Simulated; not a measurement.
Nudged elastic band, with input and output: Sr8Ti8O23 (charge +2) (part 1 of 3)

System: Sr8Ti8O23 (defect cell, 39 atoms in the cell, total charge +2).
Method: DFT, PBEsol, PAW, plane waves.

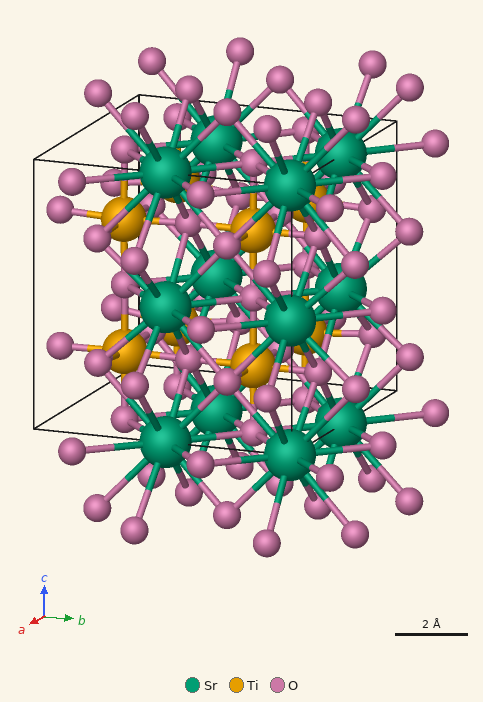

The input geometry (ball-and-stick view of the cell of the calculation, seen slightly off an axis; bonded neighbours outside the cell are drawn too).

**Results in brief**

- outcome: converged
- highest image above the start: 0.485 eV
- highest image above the end: 0.485 eV
- electrons treated: 312
- hardware: 1 × NVIDIA GB300 Max-Q, 32 threads of Arm Neoverse-V2, 180 GiB of memory available, shared host
- wall time: 28 s (CPU time 1.9 min)
- peak memory: 2.3 GiB

**Remarks**

The k-point mesh may be coarse for a cell of this size, so the results may not be converged.

**Input file**
```yaml
crystal:
  lattice:
    - [7.782821, 0.000000, 0.000000]
    - [0.000000, 7.782821, 0.000000]
    - [0.000000, 0.000000, 7.782821]
  atoms:
    - { symbol: Sr, position: [0.990274, 0.989735, 0.997783] }
    - { symbol: Sr, position: [0.991572, 0.990861, 0.496671] }
    - { symbol: Sr, position: [0.990362, 0.507038, 0.998521] }
    - { symbol: Sr, position: [0.990855, 0.507793, 0.499169] }
    - { symbol: Sr, position: [0.507674, 0.989910, 0.998293] }
    - { symbol: Sr, position: [0.508368, 0.990332, 0.499038] }
    - { symbol: Sr, position: [0.508651, 0.507782, 0.999041] }
    - { symbol: Sr, position: [0.508859, 0.508151, 0.501261] }
    - { symbol: Ti, position: [0.247744, 0.247222, 0.234437] }
    - { symbol: Ti, position: [0.250413, 0.250122, 0.767106] }
    - { symbol: Ti, position: [0.249234, 0.744332, 0.250344] }
    - { symbol: Ti, position: [0.248550, 0.751213, 0.742617] }
    - { symbol: Ti, position: [0.745476, 0.248688, 0.250996] }
    - { symbol: Ti, position: [0.751927, 0.247756, 0.743275] }
    - { symbol: Ti, position: [0.748759, 0.748316, 0.248551] }
    - { symbol: Ti, position: [0.748944, 0.748139, 0.749499] }
    - { symbol: O, position: [0.248816, 0.250247, 0.000924] }
    - { symbol: O, position: [0.252276, 0.749755, 0.002382] }
    - { symbol: O, position: [0.251105, 0.750752, 0.501581] }
    - { symbol: O, position: [0.751413, 0.251121, 0.001642] }
    - { symbol: O, position: [0.750023, 0.250986, 0.501098] }
    - { symbol: O, position: [0.750846, 0.750767, 0.000899] }
    - { symbol: O, position: [0.751656, 0.750694, 0.501176] }
    - { symbol: O, position: [0.009572, 0.253480, 0.272470] }
    - { symbol: O, position: [0.006176, 0.248657, 0.732346] }
    - { symbol: O, position: [0.002418, 0.751577, 0.249266] }
    - { symbol: O, position: [0.001280, 0.750066, 0.754252] }
    - { symbol: O, position: [0.496070, 0.252977, 0.268227] }
    - { symbol: O, position: [0.492489, 0.249148, 0.732267] }
    - { symbol: O, position: [0.501563, 0.751865, 0.249845] }
    - { symbol: O, position: [0.500295, 0.749299, 0.752827] }
    - { symbol: O, position: [0.253496, 0.009413, 0.272230] }
    - { symbol: O, position: [0.249786, 0.005692, 0.734106] }
    - { symbol: O, position: [0.253588, 0.495711, 0.270251] }
    - { symbol: O, position: [0.248950, 0.491994, 0.731492] }
    - { symbol: O, position: [0.752290, 0.001904, 0.249352] }
    - { symbol: O, position: [0.749894, 0.000732, 0.753388] }
    - { symbol: O, position: [0.751916, 0.501047, 0.248903] }
    - { symbol: O, position: [0.750543, 0.499734, 0.752905] }
  symmetry: { detect: false }
kpoints:
  mp_grid: { grid: [1, 1, 1], shift: [0.25, 0.25, 0.25] }
hamiltonian:
  xc: pbesol
total_charge: 2
scf:
  occupations: { method: fermi_dirac, width: 0.01 }
neb:
  images: 5
  f_tol: 0.06
  max_iterations: 90
  relax_end_points: true
  final_atoms:
    - { symbol: Sr, position: [0.990274, 0.989735, 0.997783] }
    - { symbol: Sr, position: [0.991572, 0.990861, 0.496671] }
    - { symbol: Sr, position: [0.990362, 0.507038, 0.998521] }
    - { symbol: Sr, position: [0.990855, 0.507793, 0.499169] }
    - { symbol: Sr, position: [0.507674, 0.989910, 0.998293] }
    - { symbol: Sr, position: [0.508368, 0.990332, 0.499038] }
    - { symbol: Sr, position: [0.508651, 0.507782, 0.999041] }
    - { symbol: Sr, position: [0.508859, 0.508151, 0.501261] }
    - { symbol: Ti, position: [0.247744, 0.247222, 0.234437] }
    - { symbol: Ti, position: [0.250413, 0.250122, 0.767106] }
    - { symbol: Ti, position: [0.249234, 0.744332, 0.250344] }
    - { symbol: Ti, position: [0.248550, 0.751213, 0.742617] }
    - { symbol: Ti, position: [0.745476, 0.248688, 0.250996] }
    - { symbol: Ti, position: [0.751927, 0.247756, 0.743275] }
    - { symbol: Ti, position: [0.748759, 0.748316, 0.248551] }
    - { symbol: Ti, position: [0.748944, 0.748139, 0.749499] }
    - { symbol: O, position: [0.248816, 0.250247, 0.000924] }
    - { symbol: O, position: [0.252276, 0.749755, 0.002382] }
    - { symbol: O, position: [0.251105, 0.750752, 0.501581] }
    - { symbol: O, position: [0.751413, 0.251121, 0.001642] }
    - { symbol: O, position: [0.750023, 0.250986, 0.501098] }
    - { symbol: O, position: [0.750846, 0.750767, 0.000899] }
    - { symbol: O, position: [0.751656, 0.750694, 0.501176] }
    - { symbol: O, position: [0.250000, 0.250000, 0.500000] }
    - { symbol: O, position: [0.006176, 0.248657, 0.732346] }
    - { symbol: O, position: [0.002418, 0.751577, 0.249266] }
    - { symbol: O, position: [0.001280, 0.750066, 0.754252] }
    - { symbol: O, position: [0.496070, 0.252977, 0.268227] }
    - { symbol: O, position: [0.492489, 0.249148, 0.732267] }
    - { symbol: O, position: [0.501563, 0.751865, 0.249845] }
    - { symbol: O, position: [0.500295, 0.749299, 0.752827] }
    - { symbol: O, position: [0.253496, 0.009413, 0.272230] }
    - { symbol: O, position: [0.249786, 0.005692, 0.734106] }
    - { symbol: O, position: [0.253588, 0.495711, 0.270251] }
    - { symbol: O, position: [0.248950, 0.491994, 0.731492] }
    - { symbol: O, position: [0.752290, 0.001904, 0.249352] }
    - { symbol: O, position: [0.749894, 0.000732, 0.753388] }
    - { symbol: O, position: [0.751916, 0.501047, 0.248903] }
    - { symbol: O, position: [0.750543, 0.499734, 0.752905] }
```

Command:
```bash
dft run in.yaml --threads 32 --pin off --max-ram 171000MiB --runs-dir r --events-out ev --progress --plain --backend cuda --devices 0,
```

**Log**
```
Pseudopotentials: kind: paw
Functional definition: PBEsol
  exchange = pbesol_x
  correlation = pbesol_c
parallel-image band execution: 3 concurrent image workers
NEB image 0
Crystal: 39 atoms, lattice volume = 471.423 Å³
Basis set: ecut = 420 eV, 9171 PW (Γ), exchange–correlation on 108×108×108 points (8 copies of the dense FFT grid, shifted against one another)
Bands: 195, of which v1, the nominal top of the filled ones, is band 156 counted from 1 (155 counted from 0)
Symmetry: 1 space group operations
k-points: 1
Non-local potential: Sr, projectors of the file, l = 0: 3, l = 1: 2, l = 2: 2
Non-local potential: Ti, projectors of the file, l = 0: 3, l = 1: 2, l = 2: 3, l = 3: 1
Non-local potential: O, projectors of the file, l = 0: 2, l = 1: 2, l = 2: 1
PAW form: soft (Blöchl's): semilocal exchange-correlation on the pseudo side does not see the compensation charge
PAW frozen core: Sr, regenerated for the run's functional, and the local potential with it (the file was generated under x = pbe(κ = 0.804, μ = 0.2195149727645171), c = pbe(β = 0.06672455060314922))
PAW frozen core: Ti, regenerated for the run's functional, and the local potential with it (the file was generated under x = pbe(κ = 0.804, μ = 0.2195149727645171), c = pbe(β = 0.06672455060314922))
PAW frozen core: O, regenerated for the run's functional, and the local potential with it (the file was generated under x = pbe(κ = 0.804, μ = 0.2195149727645171), c = pbe(β = 0.06672455060314922))
PAW one-centre angular grid: Sr, 110 points (default); XC on 64 Gauss nodes
PAW one-centre angular grid: Ti, 590 points (default); XC on 64 Gauss nodes
PAW one-centre angular grid: O, 110 points (default); XC on 64 Gauss nodes
Initial density: superposition of atomic densities (neutral atoms scaled as one to the charged cell's electrons: chi_scale 0, normalization atom), corrected by the library's trained network
Initial wavefunctions: pseudopotential atomic-orbital guess
Functional: x = pbesol(κ = 0.804, μ = 0.12345679012345678), c = pbesol(β = 0.046)
SCF iter   1: F=—  HF=-60718.656832 eV  |F-HF|=—  |Δ(HF+E_count)|=         —  Δρ=1.28e-2  dr2=1.02e0  ethr=1.77e-3  ⟨swp⟩=7.0  Hψ=861  notcnv=0  defer=4
preconditioner: auto → Resta (q_TF=auto, 2.547 Å⁻¹)  ε∞=5.8  [insulator: Δε(μ)=2.393 eV  Ē_g=11.907 eV  σ=0.010 eV  W_gap=1.00  n_scr=122 (ndim 8)  ℏωp=26.0 eV  f_vac=0.000  D(μ)=0.00/eV (n_scr^D=0)  ε∞_Penn≈5.8]
SCF iter   2: F=—  HF=-60718.532309 eV  |F-HF|=—  |Δ(HF+E_count)|=   1.25e-1  Δρ=5.70e-3  dr2=2.76e-1  ethr=3.27e-4  ⟨swp⟩=2.0  Hψ=238  notcnv=0  defer=32
SCF iter   3: F=—  HF=-60718.480183 eV  |F-HF|=—  |Δ(HF+E_count)|=   5.21e-2  Δρ=1.47e-3  dr2=2.53e-2  ethr=8.85e-5  ⟨swp⟩=3.0  Hψ=257  notcnv=0  defer=32
SCF iter   4: F=—  HF=-60718.477238 eV  |F-HF|=—  |Δ(HF+E_count)|=   2.95e-3  Δρ=5.58e-4  dr2=2.80e-3  ethr=8.10e-6  ⟨swp⟩=3.0  Hψ=254  notcnv=0  defer=32
SCF iter   5: F=—  HF=-60718.476247 eV  |F-HF|=—  |Δ(HF+E_count)|=   9.91e-4  Δρ=1.46e-4  dr2=1.31e-4  ethr=8.97e-7  ⟨swp⟩=2.0  Hψ=318  notcnv=0  defer=32
SCF iter   6: F=—  HF=-60718.476266 eV  |F-HF|=—  |Δ(HF+E_count)|=   1.97e-5  Δρ=5.51e-5  dr2=1.25e-5  ethr=4.19e-8  ⟨swp⟩=2.0  Hψ=278  notcnv=0  defer=32
SCF iter   7: F=—  HF=-60718.476782 eV  |F-HF|=—  |Δ(HF+E_count)|=   5.16e-4  Δρ=2.18e-5  dr2=2.24e-6  ethr=3.99e-9  ⟨swp⟩=2.0  Hψ=351  notcnv=0  defer=32
SCF iter   8: F=—  HF=-60718.476782 eV  |F-HF|=—  |Δ(HF+E_count)|=   3.97e-8  Δρ=5.35e-6  dr2=1.55e-7  ethr=7.18e-10  ⟨swp⟩=2.0  Hψ=278  notcnv=0  defer=32
SCF iter   9: F=-60718.476782 eV  HF=-60718.476782 eV  |F-HF|=7.41e-9  |Δ(HF+E_count)|=   1.36e-8  Δρ=1.59e-6  dr2=1.26e-8  ethr=3.21e-11  ⟨swp⟩=4.0  Hψ=594  notcnv=0
SCF 1 converged in 9 iterations: F = -60718.476782 eV  dr2 = 1.26e-8
  greatest PAW one-centre occupation: 0.999 electrons in one spin orbital (limit 2), on the Ti atom at site 15 (counted from 0), in its partial waves of l = 0
NSCF: frozen V_eff on 1 k-points
NEB image 6
SCF iter   1: F=—  HF=-60715.945743 eV  |F-HF|=—  |Δ(HF+E_count)|=         —  Δρ=1.76e-2  dr2=3.30e0  ethr=1.77e-3  ⟨swp⟩=7.0  Hψ=864  notcnv=0  defer=5
preconditioner: auto → Resta (q_TF=auto, 2.547 Å⁻¹)  ε∞=5.9  [insulator: Δε(μ)=0.986 eV  Ē_g=11.756 eV  σ=0.010 eV  W_gap=1.00  n_scr=122 (ndim 8)  ℏωp=26.0 eV  f_vac=0.000  D(μ)=0.00/eV (n_scr^D=0)  ε∞_Penn≈5.9]
SCF iter   2: F=—  HF=-60715.465658 eV  |F-HF|=—  |Δ(HF+E_count)|=   4.80e-1  Δρ=9.44e-3  dr2=1.23e0  ethr=1.06e-3  ⟨swp⟩=3.0  Hψ=233  notcnv=0  defer=32
SCF iter   3: F=—  HF=-60715.160664 eV  |F-HF|=—  |Δ(HF+E_count)|=   3.05e-1  Δρ=2.58e-3  dr2=5.97e-2  ethr=3.94e-4  ⟨swp⟩=4.0  Hψ=327  notcnv=0  defer=32
SCF iter   4: F=—  HF=-60715.147955 eV  |F-HF|=—  |Δ(HF+E_count)|=   1.27e-2  Δρ=8.74e-4  dr2=4.59e-3  ethr=1.91e-5  ⟨swp⟩=4.0  Hψ=304  notcnv=0  defer=30
SCF iter   5: F=—  HF=-60715.148017 eV  |F-HF|=—  |Δ(HF+E_count)|=   6.14e-5  Δρ=2.24e-4  dr2=2.77e-4  ethr=1.47e-6  ⟨swp⟩=2.0  Hψ=322  notcnv=0  defer=30
SCF iter   6: F=—  HF=-60715.147378 eV  |F-HF|=—  |Δ(HF+E_count)|=   6.39e-4  Δρ=6.94e-5  dr2=2.19e-5  ethr=8.89e-8  ⟨swp⟩=2.0  Hψ=290  notcnv=0  defer=30
SCF iter   7: F=—  HF=-60715.148053 eV  |F-HF|=—  |Δ(HF+E_count)|=   6.76e-4  Δρ=2.69e-5  dr2=3.12e-6  ethr=7.03e-9  ⟨swp⟩=2.0  Hψ=351  notcnv=0  defer=30
SCF iter   8: F=—  HF=-60715.148053 eV  |F-HF|=—  |Δ(HF+E_count)|=   1.07e-7  Δρ=7.27e-6  dr2=2.13e-7  ethr=1.00e-9  ⟨swp⟩=2.0  Hψ=278  notcnv=0  defer=30
SCF iter   9: F=-60715.148053 eV  HF=-60715.148053 eV  |F-HF|=1.67e-9  |Δ(HF+E_count)|=   3.49e-8  Δρ=1.77e-6  dr2=1.53e-8  ethr=3.21e-11  ⟨swp⟩=4.0  Hψ=627  notcnv=0
NSCF: frozen V_eff on 1 k-points
NEB end point (image 0): max|allowed force component| = 2.805e-2 eV/Å (the criterion of neb.relax_end_points is 1.200e-2)
NEB end point (image 6): max|allowed force component| = 5.287e0 eV/Å (the criterion of neb.relax_end_points is 1.200e-2)
NEB image 0, for its relaxation
Initial density: handed on by an earlier stage of this run
Initial wavefunctions: those handed on with the density
preconditioner: auto → Resta (q_TF=auto, 2.547 Å⁻¹)  ε∞=5.7  [insulator: Δε(μ)=2.587 eV  Ē_g=12.030 eV  σ=0.010 eV  W_gap=1.00  n_scr=122 (ndim 8)  ℏωp=26.0 eV  f_vac=0.008  D(μ)=0.00/eV (n_scr^D=0)  ε∞_Penn≈5.7]
NEB image 0, for its relaxation
preconditioner: auto → Resta (q_TF=auto, 2.547 Å⁻¹)  ε∞=5.7  [insulator: Δε(μ)=2.576 eV  Ē_g=12.029 eV  σ=0.010 eV  W_gap=1.00  n_scr=122 (ndim 8)  ℏωp=26.0 eV  f_vac=0.008  D(μ)=0.00/eV (n_scr^D=0)  ε∞_Penn≈5.7]
NEB image 0, for its relaxation
preconditioner: auto → Resta (q_TF=auto, 2.547 Å⁻¹)  ε∞=5.7  [insulator: Δε(μ)=2.588 eV  Ē_g=12.031 eV  σ=0.010 eV  W_gap=1.00  n_scr=122 (ndim 8)  ℏωp=26.0 eV  f_vac=0.008  D(μ)=0.00/eV (n_scr^D=0)  ε∞_Penn≈5.7]
NEB image 0, for its relaxation
preconditioner: auto → Resta (q_TF=auto, 2.547 Å⁻¹)  ε∞=5.7  [insulator: Δε(μ)=2.599 eV  Ē_g=12.049 eV  σ=0.010 eV  W_gap=1.00  n_scr=122 (ndim 8)  ℏωp=26.0 eV  f_vac=0.008  D(μ)=0.00/eV (n_scr^D=0)  ε∞_Penn≈5.7]
NEB image 0, for its relaxation
preconditioner: auto → Resta (q_TF=auto, 2.547 Å⁻¹)  ε∞=5.7  [insulator: Δε(μ)=2.604 eV  Ē_g=12.050 eV  σ=0.010 eV  W_gap=1.00  n_scr=122 (ndim 8)  ℏωp=26.0 eV  f_vac=0.008  D(μ)=0.00/eV (n_scr^D=0)  ε∞_Penn≈5.7]
NEB image 0, for its relaxation
preconditioner: auto → Resta (q_TF=auto, 2.547 Å⁻¹)  ε∞=5.7  [insulator: Δε(μ)=2.593 eV  Ē_g=12.036 eV  σ=0.010 eV  W_gap=1.00  n_scr=122 (ndim 8)  ℏωp=26.0 eV  f_vac=0.008  D(μ)=0.00/eV (n_scr^D=0)  ε∞_Penn≈5.7]
NEB image 0, for its relaxation
preconditioner: auto → Resta (q_TF=auto, 2.547 Å⁻¹)  ε∞=5.7  [insulator: Δε(μ)=2.594 eV  Ē_g=12.038 eV  σ=0.010 eV  W_gap=1.00  n_scr=122 (ndim 8)  ℏωp=26.0 eV  f_vac=0.008  D(μ)=0.00/eV (n_scr^D=0)  ε∞_Penn≈5.7]
NEB image 0, for its relaxation
preconditioner: auto → Resta (q_TF=auto, 2.547 Å⁻¹)  ε∞=5.7  [insulator: Δε(μ)=2.602 eV  Ē_g=12.046 eV  σ=0.010 eV  W_gap=1.00  n_scr=122 (ndim 8)  ℏωp=26.0 eV  f_vac=0.008  D(μ)=0.00/eV (n_scr^D=0)  ε∞_Penn≈5.7]
NEB image 0, for its relaxation
preconditioner: auto → Resta (q_TF=auto, 2.547 Å⁻¹)  ε∞=5.7  [insulator: Δε(μ)=2.582 eV  Ē_g=12.049 eV  σ=0.010 eV  W_gap=1.00  n_scr=122 (ndim 8)  ℏωp=26.0 eV  f_vac=0.008  D(μ)=0.00/eV (n_scr^D=0)  ε∞_Penn≈5.7]
NEB image 0, for its relaxation
preconditioner: auto → Resta (q_TF=auto, 2.547 Å⁻¹)  ε∞=5.7  [insulator: Δε(μ)=2.612 eV  Ē_g=12.051 eV  σ=0.010 eV  W_gap=1.00  n_scr=122 (ndim 8)  ℏωp=26.0 eV  f_vac=0.008  D(μ)=0.00/eV (n_scr^D=0)  ε∞_Penn≈5.7]
NEB image 0
preconditioner: auto → Resta (q_TF=auto, 2.547 Å⁻¹)  ε∞=5.7  [insulator: Δε(μ)=2.604 eV  Ē_g=12.049 eV  σ=0.010 eV  W_gap=1.00  n_scr=122 (ndim 8)  ℏωp=26.0 eV  f_vac=0.008  D(μ)=0.00/eV (n_scr^D=0)  ε∞_Penn≈5.7]
NSCF: frozen V_eff on 1 k-points
NEB end point (image 0): relaxed in 62 SCF iterations, 0.003261 eV lower, largest move of an atom 0.035 Å; not tested for a saddle point
NEB image 6, for its relaxation
preconditioner: auto → Resta (q_TF=auto, 2.547 Å⁻¹)  ε∞=5.8  [insulator: Δε(μ)=0.610 eV  Ē_g=11.879 eV  σ=0.010 eV  W_gap=1.00  n_scr=122 (ndim 8)  ℏωp=26.0 eV  f_vac=0.000  D(μ)=0.00/eV (n_scr^D=0)  ε∞_Penn≈5.8]
NEB image 6, for its relaxation
preconditioner: auto → Resta (q_TF=auto, 2.547 Å⁻¹)  ε∞=5.6  [insulator: Δε(μ)=1.981 eV  Ē_g=12.081 eV  σ=0.010 eV  W_gap=1.00  n_scr=122 (ndim 8)  ℏωp=26.0 eV  f_vac=0.010  D(μ)=0.00/eV (n_scr^D=0)  ε∞_Penn≈5.6]
NEB image 6, for its relaxation
preconditioner: auto → Resta (q_TF=auto, 2.547 Å⁻¹)  ε∞=5.7  [insulator: Δε(μ)=2.549 eV  Ē_g=12.022 eV  σ=0.010 eV  W_gap=1.00  n_scr=122 (ndim 8)  ℏωp=26.0 eV  f_vac=0.008  D(μ)=0.00/eV (n_scr^D=0)  ε∞_Penn≈5.7]
```
